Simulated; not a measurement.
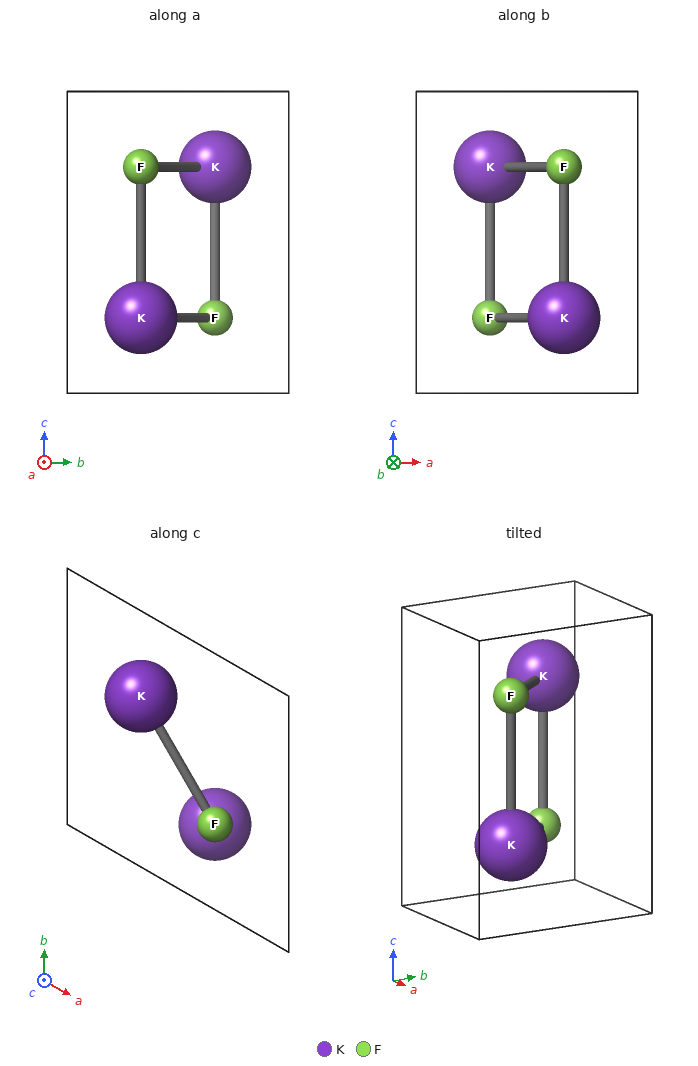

A ball-and-stick rendering, viewed along the a axis, along the b axis, along the c axis and slightly off an axis. One conventional unit cell is framed, with atoms on its boundary repeated.

Lattice parameters: a = 4.4679 Å, b = 4.4679 Å, c = 5.2603 Å, α = 90.000°, β = 90.000°, γ = 120.000°.

**Record the structure as a CIF in P1 with every atom of the cell.**

```cif
data_structure
_symmetry_space_group_name_H-M 'P 1'
_symmetry_Int_Tables_number 1
_cell_length_a 4.4679
_cell_length_b 4.4679
_cell_length_c 5.2603
_cell_angle_alpha 90.000
_cell_angle_beta 90.000
_cell_angle_gamma 120.000
_cell_volume 90.94
loop_
_atom_site_label
_atom_site_type_symbol
_atom_site_fract_x
_atom_site_fract_y
_atom_site_fract_z
_atom_site_occupancy
K1 K 0.3333 0.6667 0.7500 1
K2 K 0.6667 0.3333 0.2500 1
F1 F 0.3333 0.6667 0.2500 1
F2 F 0.6667 0.3333 0.7500 1
```

The model was built from a structure type filled with these elements by a generator (whether the compound takes this form wasn't checked). Earlier steps of the study may have refined or changed the cell and positions. It was the input of a calculation with the program.

Time and hardware: a run of the PBEsol phonon calculation behind this took 66 s on 2 threads of Arm Neoverse N1. Command: `dft run input.yaml --threads 2 --pin off --max-ram 2211MiB --backend cpu --events-out ev --progress --plain --runs-dir out`. The host was shared with other jobs. The program was a development build.
